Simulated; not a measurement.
# Two runs on PtSe$_{2}$

System: PtSe$_{2}$ (Fm-3m, 3 atoms in the cell).
Method of the first run: DFT, r2SCAN, plane waves, PAW, no spin polarisation.

The structure was built on a prototype by a generator. The geometry comes from this level: r2SCAN. Text and figures count atoms from 1; the logs count them from 0 in places.

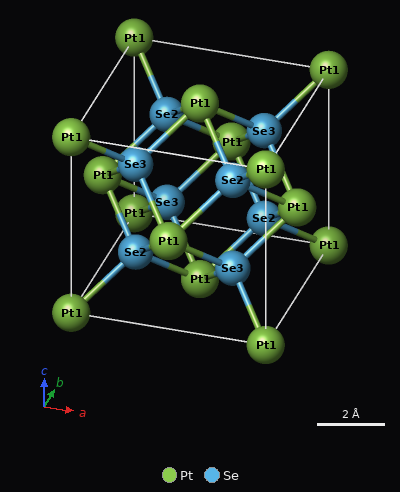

**Figure 1.** The structure (ball-and-stick view of the cell 4 times as large as that of the calculation, set on its symmetry axes, seen at an oblique angle; atoms are numbered from 1 in the order of the input). Near neighbours in the crystal (not all of them lie inside the picture): Pt has 8 Se at 2.66 Å; Se has 4 Pt at 2.66 Å.

## Input, the first run
```yaml
crystal:
  lattice:
    - [0.0, 3.0669820149, 3.0669820149]
    - [3.0669820149, 0.0, 3.0669820149]
    - [3.0669820149, 3.0669820149, 0.0]
  atoms:
    - { symbol: Pt, position: [0.0, 0.0, 0.0] }
    - { symbol: Se, position: [0.25, 0.25, 0.25] }
    - { symbol: Se, position: [0.75, 0.75, 0.75] }
kpoints:
  mp_grid: { grid: [6, 6, 6] }
hamiltonian:
  xc: r2scan
scf:
  occupations: { method: fermi_dirac, width: 0.02 }
  n_extra_bands: 4
output:
  forces: true
  stress: true
  eigenvalues: true
```

Launched with:
```bash
dft run input.yaml --threads 2 --pin off --max-ram 2764MiB --backend cpu --events-out ev --progress --plain --runs-dir out
```

Hardware: 2 threads of Arm Neoverse V1, 24 GiB of memory available, shared host.

## Output, shortened to warnings, some set-up lines, iterations and results (the first run)
```
Basis set: ecut = 500 eV, 1459 PW (Γ), exchange–correlation on 128×128×128 points (64 copies of the dense FFT grid, shifted against one another)
Symmetry: 48 space group operations
k-points: 16 of 216
Initial density: superposition of atomic densities (neutral atoms: chi_scale 0, normalization atom), corrected by the library's trained network
[...]
SCF iter   1: F=—  HF=-23492.421056 eV  |F-HF|=—  |Δ(HF+E_count)|=         —  Δρ=7.40e-3  dr2=2.04e-2  dr2_τ=1.50e-2  ethr=1.77e-3  ⟨swp⟩=6.1  Hψ=1726  notcnv=0
SCF iter   2: F=—  HF=-23492.442544 eV  |F-HF|=—  |Δ(HF+E_count)|=   2.15e-2  Δρ=1.31e-3  dr2=1.02e-3  dr2_τ=5.99e-4  ethr=4.09e-5  ⟨swp⟩=2.1  Hψ=994  notcnv=0
SCF iter   3: F=—  HF=-23492.442478 eV  |F-HF|=—  |Δ(HF+E_count)|=   6.56e-5  Δρ=5.66e-4  dr2=1.98e-4  dr2_τ=5.34e-5  ethr=2.05e-6  ⟨swp⟩=2.0  Hψ=864  notcnv=0
SCF iter   4: F=—  HF=-23492.442432 eV  |F-HF|=—  |Δ(HF+E_count)|=   4.64e-5  Δρ=2.82e-4  dr2=6.43e-5  dr2_τ=1.49e-6  ethr=3.96e-7  ⟨swp⟩=2.0  Hψ=800  notcnv=0
SCF iter   5: F=—  HF=-23492.442446 eV  |F-HF|=—  |Δ(HF+E_count)|=   1.43e-5  Δρ=8.80e-5  dr2=7.93e-6  dr2_τ=2.21e-7  ethr=1.29e-7  ⟨swp⟩=2.2  Hψ=773  notcnv=0
SCF iter   6: F=—  HF=-23492.442446 eV  |F-HF|=—  |Δ(HF+E_count)|=   2.61e-7  Δρ=4.42e-5  dr2=1.77e-6  dr2_τ=3.47e-8  ethr=1.59e-8  ⟨swp⟩=2.8  Hψ=757  notcnv=0
SCF iter   7: F=—  HF=-23492.442446 eV  |F-HF|=—  |Δ(HF+E_count)|=   2.72e-7  Δρ=1.15e-5  dr2=1.12e-7  dr2_τ=1.68e-9  ethr=3.54e-9  ⟨swp⟩=2.0  Hψ=512  notcnv=0
SCF iter   8: F=-23492.442446 eV  HF=-23492.442446 eV  |F-HF|=5.28e-10  |Δ(HF+E_count)|=  2.95e-10  Δρ=1.27e-6  dr2=1.31e-9  dr2_τ=3.97e-11  ethr=2.00e-10  ⟨swp⟩=3.9  Hψ=1460 …
SCF 1 converged in 8 iterations: F = -23492.442446 eV  dr2 = 1.31e-9
SCF converged after 8 iterations
Free energy (F): -23492.442446 eV
Harris-Foulkes:  -23492.442446 eV  (|F-HF|=5.28e-10)
Internal energy: -23492.437544 eV  (E = F + TS)
E sigma→0 (E₀):  -23492.439995 eV
Entropy (-TS):   -0.004902 eV (-1.634 meV/atom)
Fermi energy:    14.864478 eV
--- Per-component energies (eV) ---
  E_band       = -948.196787
  E_kinetic    = 875.600670
  E_local      = -6291.462821  (includes V_loc(G=0)·N_el)
  E_nonlocal   = -984.888951
  E_hartree    = 2928.528571
  E_xc         = -446.804919
  E_vxc        = -549.932439  (∫ρ·V_xc dr)
  E_paw        = -13331.426902  (= ΣΔE_a)
  E_vpaw       = 113.144620  (= ΣTr[D̂ρ^β])
  E_aug_tail   = -0.000262  (compensation charges beyond the density's cutoff)
  E_vtau       = 32.285652  (kinetic-family band-sum trace: ∫τ·v_τ [+ j·A + Jᵃ·Aᵃ] dr)
  E_ewald      = -6238.221896
  E_core_change = -3.761035  (= ΣΔE_core)
  E_smearing   = -0.004902  (= −TS)
  E_closure    = -0.000000  (closes the sum)
  Σ components = -23492.442446   (vs F -23492.442446, Δ=0.00e0)
--- Forces (eV/Å), atoms counted from 1 ---
  atom   1  Pt    -0.00000000     0.00000000     0.00000000
  atom   2  Se     0.00000000    -0.00000000     0.00000000
  atom   3  Se     0.00000000    -0.00000000     0.00000000
  max |Σ_I F_I| component: 1.91e-17 eV/Å
--- Stress (GPa, compression-positive) ---
        8.286417      -0.000000      -0.000000
        0.000000       8.286417       0.000000
       -0.000000      -0.000000       8.286417
  P = ⅓ Tr σ = 8.2864 GPa (82.864 kbar)
```

For the second run the input was changed thus:
```diff
-    - [0.0, 3.0669820149, 3.0669820149]
-    - [3.0669820149, 0.0, 3.0669820149]
-    - [3.0669820149, 3.0669820149, 0.0]
+    - [0.0, 3.130895781, 3.130895781]
+    - [3.130895781, 0.0, 3.130895781]
+    - [3.130895781, 3.130895781, 0.0]
```

What does this change do to the results?

With the same functional and potentials, the second run lies 29.9 meV per atom lower. The pressure goes from 8.29 to 0.00 GPa. The volume per atom goes from 19.23 to 20.46 Å³. The cell is scaled evenly with the atoms at fixed fractional positions, so −ΔP/Δ ln V estimates the bulk modulus midway between the two volumes: about 130 GPa. The SCF takes 7 iterations against 8. The plane waves at Γ go from 1459 to 1471.

## Output, shortened to warnings, some set-up lines, iterations and results (the second run)
```
Basis set: ecut = 500 eV, 1471 PW (Γ), exchange–correlation on 144×144×144 points (64 copies of the dense FFT grid, shifted against one another)
Symmetry: 48 space group operations
k-points: 16 of 216
Initial density: superposition of atomic densities (neutral atoms: chi_scale 0, normalization atom), corrected by the library's trained network
[...]
SCF iter   1: F=—  HF=-23492.514933 eV  |F-HF|=—  |Δ(HF+E_count)|=         —  Δρ=6.97e-3  dr2=1.27e-2  dr2_τ=1.32e-2  ethr=1.77e-3  ⟨swp⟩=6.1  Hψ=1701  notcnv=0
SCF iter   2: F=—  HF=-23492.532485 eV  |F-HF|=—  |Δ(HF+E_count)|=   1.76e-2  Δρ=1.06e-3  dr2=5.11e-4  dr2_τ=3.68e-4  ethr=2.55e-5  ⟨swp⟩=2.0  Hψ=996  notcnv=0
SCF iter   3: F=—  HF=-23492.532228 eV  |F-HF|=—  |Δ(HF+E_count)|=   2.57e-4  Δρ=4.83e-4  dr2=1.29e-4  dr2_τ=3.34e-5  ethr=1.02e-6  ⟨swp⟩=2.0  Hψ=907  notcnv=0
SCF iter   4: F=—  HF=-23492.532190 eV  |F-HF|=—  |Δ(HF+E_count)|=   3.75e-5  Δρ=1.93e-4  dr2=1.75e-5  dr2_τ=5.84e-7  ethr=2.59e-7  ⟨swp⟩=2.0  Hψ=798  notcnv=0
SCF iter   5: F=—  HF=-23492.532216 eV  |F-HF|=—  |Δ(HF+E_count)|=   2.59e-5  Δρ=5.13e-5  dr2=1.62e-6  dr2_τ=1.24e-7  ethr=3.50e-8  ⟨swp⟩=2.0  Hψ=804  notcnv=0
SCF iter   6: F=—  HF=-23492.532217 eV  |F-HF|=—  |Δ(HF+E_count)|=   1.03e-6  Δρ=1.72e-5  dr2=2.78e-7  dr2_τ=5.14e-9  ethr=3.24e-9  ⟨swp⟩=3.0  Hψ=923  notcnv=0
SCF iter   7: F=-23492.532217 eV  HF=-23492.532217 eV  |F-HF|=7.05e-8  |Δ(HF+E_count)|=   3.48e-9  Δρ=8.81e-6  dr2=7.48e-8  dr2_τ=1.07e-9  ethr=2.00e-10  ⟨swp⟩=4.0  Hψ=1702  …
SCF 1 converged in 7 iterations: F = -23492.532217 eV  dr2 = 7.48e-8
SCF converged after 7 iterations
Free energy (F): -23492.532217 eV
Harris-Foulkes:  -23492.532217 eV  (|F-HF|=7.05e-8)
Internal energy: -23492.526862 eV  (E = F + TS)
E sigma→0 (E₀):  -23492.529540 eV
Entropy (-TS):   -0.005355 eV (-1.785 meV/atom)
Fermi energy:    13.523255 eV
--- Per-component energies (eV) ---
  E_band       = -1001.228939
  E_kinetic    = 871.309681
  E_local      = -6490.537135  (includes V_loc(G=0)·N_el)
  E_nonlocal   = -984.645448
  E_hartree    = 3002.358421
  E_xc         = -444.753831
  E_vxc        = -546.980532  (∫ρ·V_xc dr)
  E_paw        = -13331.621737  (= ΣΔE_a)
  E_vpaw       = 112.726014  (= ΣTr[D̂ρ^β])
  E_aug_tail   = -0.000264  (compensation charges beyond the density's cutoff)
  E_vtau       = 32.174121  (kinetic-family band-sum trace: ∫τ·v_τ [+ j·A + Jᵃ·Aᵃ] dr)
  E_ewald      = -6110.875513
  E_core_change = -3.761035  (= ΣΔE_core)
  E_smearing   = -0.005355  (= −TS)
  E_closure    = -0.000000  (closes the sum)
  Σ components = -23492.532217   (vs F -23492.532217, Δ=0.00e0)
--- Forces (eV/Å), atoms counted from 1 ---
  atom   1  Pt     0.00000000     0.00000000     0.00000000
  atom   2  Se     0.00000000     0.00000000    -0.00000000
  atom   3  Se     0.00000000     0.00000000    -0.00000000
  max |Σ_I F_I| component: 9.83e-18 eV/Å
--- Stress (GPa, compression-positive) ---
        0.000240      -0.000000      -0.000000
        0.000000       0.000240      -0.000000
        0.000000      -0.000000       0.000240
  P = ⅓ Tr σ = 0.0002 GPa (0.002 kbar)
```

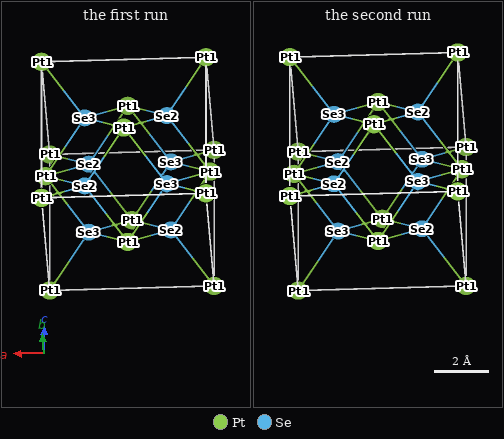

**Figure 2.** The two input geometries at one scale (ball-and-stick view of the cell 4 times as large as that of the calculation, set on its symmetry axes, seen at an oblique angle). The atoms keep their places relative to the cell (all moves are under 0.005 Å). Cell: a = b = c 6.134 → 6.262 Å (+2.1 %). Volume +6.4 %. Among the contacts that change: Pt1–Se2 2.656 → 2.711 Å.

## The two runs side by side

```csv
quantity,the first run,the second run
outcome,converged,converged
free energy per atom (eV),−7830.8141,−7830.8441
"energy per atom, smearing taken to zero (eV)",−7830.8133,−7830.8432
gap on the mesh (eV),0.00,0.00
pressure (GPa),8.29,0.00
volume per atom (Å³),19.23,20.46
largest force (eV/Å),0.000,0.000
SCF iterations,8,7
irreducible k-points,16,16
plane waves at Γ,1459,1471
wall time (shared host),2.6 s,2.9 s
```

For both runs: Spin–orbit coupling is left out, which matters for Pt. For the first run: The cell is under a pressure of 8.3 GPa at this level, so it is not at its volume of zero pressure.
